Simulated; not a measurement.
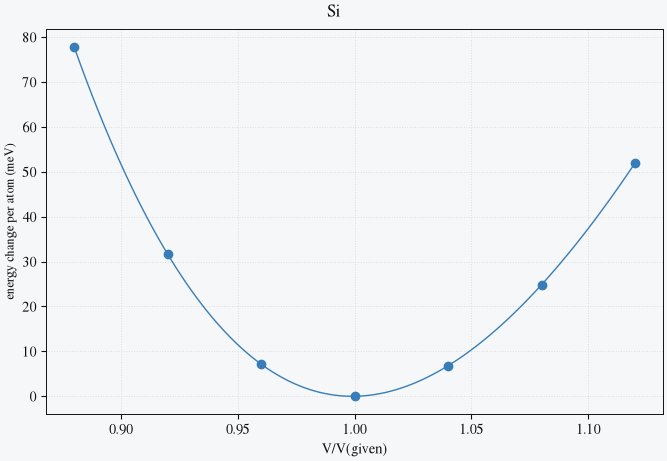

The figure shows the energy change per atom against V/V(given) for Si, space group P6/mmm (No. 191).

The given structure:
```yaml
crystal:
  lattice:
    - [4.47435, 0.00000, 0.00000]
    - [-2.23718, 3.87490, 0.00000]
    - [0.00000, 0.00000, 2.56223]
  atoms:
    - { symbol: Si, position: [0.00000, 0.00000, 0.00000] }
    - { symbol: Si, position: [0.33333, 0.66667, 0.50000] }
    - { symbol: Si, position: [0.66667, 0.33333, 0.50000] }
```

Calculation: plane-wave DFT, scalar-relativistic PAW made under PBE with cores redone for the functional, no dispersion; the given relaxed cell is scaled uniformly, energy at zero smearing counts from the unscaled cell, pressure at the given Fermi-Dirac smearing is positive in compression. Level: PBE, no spin polarisation.

wave cutoff 420 eV; smearing width 0.1 eV; k mesh 9×9×14.

V(given) is 14.81 Å³/atom.

This calculation gives: equilibrium volume 14.79 Å³/atom and bulk modulus 94.5 GPa.

Now the level changes from PBE to r2SCAN, each curve being scaled from that level's own relaxed cell. The second calculation uses wave cutoff 500 eV. How do these quantities change?

The equilibrium volume falls from 14.79 to 14.39 Å³/atom (−2.7 %) and the bulk modulus hardly changes (94.5 and 94.6 GPa).

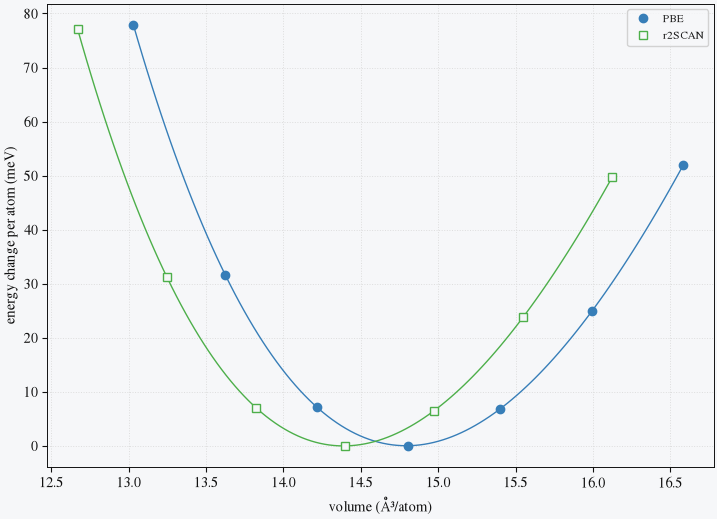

The two results together.

V0 and the bulk modulus come from third-order Birch–Murnaghan fits.

Wall times with 3 atoms in the input: PBE equation of state (7 runs), 5 to 6.2 s each; r2SCAN equation of state (7 runs), 7.9 to 12 s each. They ran on one thread of Intel Xeon Platinum 8259CL (Skylake/Cascade Lake). Launch command: `dft run input.yaml --threads 1 --pin off --max-ram 3584MiB --backend cpu --events-out ev --progress --plain --runs-dir out`. This isn't a like-for-like benchmark. The hosts were shared, so the times are rough. The program was a development build.
